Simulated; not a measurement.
Consider Co.

Input

```
crystal:
  lattice:
    - [0.0, 1.711423099, 1.711423099]
    - [1.711423099, 0.0, 1.711423099]
    - [1.711423099, 1.711423099, 0.0]
  atoms:
    - { symbol: Co, position: [0.0, 0.0, 0.0], spin: 1.673 }
hamiltonian:
  xc: pbesol
  pseudopotentials:
    kind: paw
    paw:
      Co: "pseudopotentials/Co.paw"
basis:
  ecutwfc: 420
  fft_grid_basis: typed
kpoints:
  mp_grid: { grid: [17, 17, 17], shift: [0, 0, 0] }
magnetization:
  spin_polarized: true
scf:
  occupations: { method: fermi_dirac, width: 0.05 }
  lower_state_search: "off"
output:
  stress: true
  write_density: true
  write_potential: true
  elf: true
  volumetric_format: npy
```

Below, planes, directions and counts refer to the conventional cell (a = 3.42 Å, b = 3.42 Å, c = 3.42 Å, α = 90.00°, β = 90.00°, γ = 90.00°).

Space group Fm-3m; set up as Co, fcc; a generated structure, not necessarily the stable one; changed on purpose from its base cell (volume × 0.96); computed pressure about 10 GPa in this cell; spin-polarised.

Theory: DFT, PBEsol, plane waves (420 eV) with PAW, scalar-relativistic.

What will maps of the valence pseudo-density, electron localisation function and spin density show?

Co–Co (2.42 Å): the density is about 0.39 e/Å³ at the midpoint; the ELF is about 0.25 at the midpoint; no localised pair shows between them.
The largest spin moments sit on Co: +1.6 μB (×4) in one cell of 4 atoms: parallel main moments, as they must be, since the calculation's own cell holds one magnetic site. The cell of the calculation (1 atoms) carries 1.6 μB of net spin moment.

Does the calculation make it a metal, or give it a gap?

It is gapless in this calculation (a metal or semimetal).

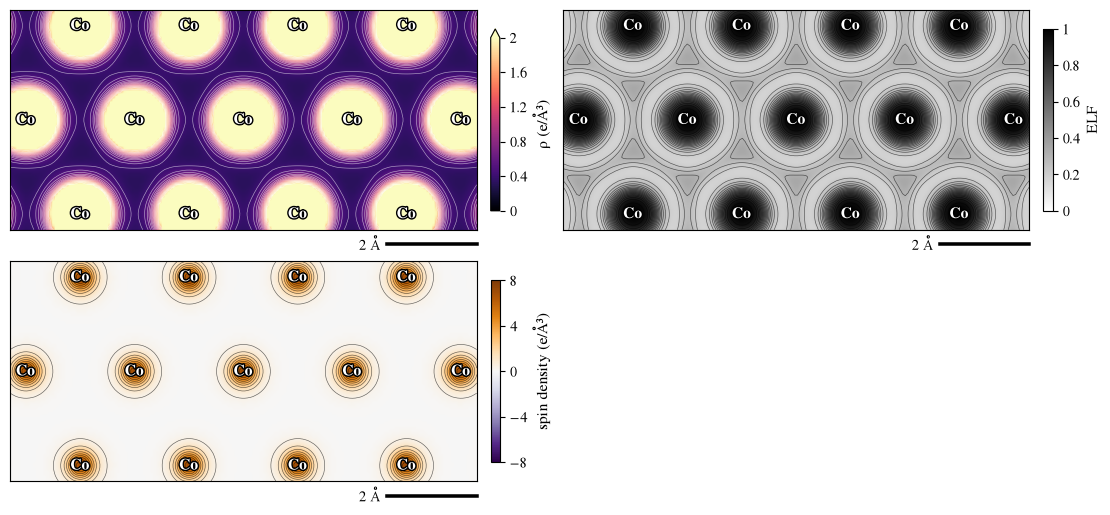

Computed valence pseudo-density, electron localisation function and spin density on the (111) plane of the conventional cell, in this order. 

Core electrons are frozen (PAW), and the valence fields are smoothed inside the atomic spheres.

Time and hardware: the PBEsol equation of state behind this took 2.9 s on 2 threads (processor not recorded). The program was a development build.
